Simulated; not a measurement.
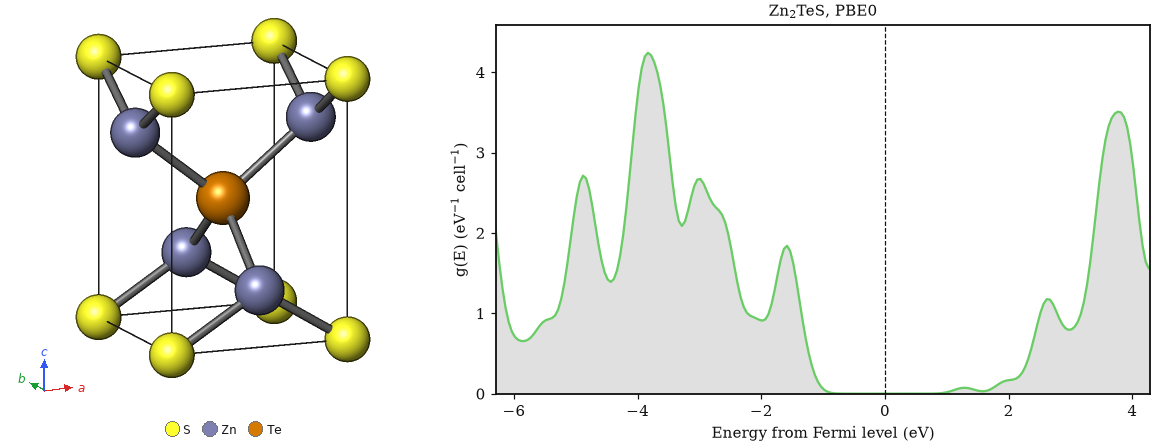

Density of states of Zn2TeS, space group P-4m2 (No. 115), 4 atoms in the cell, beside the structure. Computed with an electronic-structure code: DFT, PBE0, plane waves, PAW, no spin polarisation, 4×4×4 k mesh, 420 eV cutoff. Energies are counted from the Fermi level, put mid-gap where there is a gap. The curve is built from the levels of the k mesh with Gaussians 0.4 eV wide, which also blur the band edges.

There is a gap; over the k points computed it is 2.57 eV (direct among those points). Within the window shown, the tallest peak of the filled states lies 2.5 eV under the valence-band top, at about 4.2 states per eV and cell.

Spin-orbit coupling is left out, which matters for Te.

Timing: the PBE0 single point behind this (4 atoms in its input) took 56 s (wall time) on 2 threads (processor not recorded). The program was a development build.
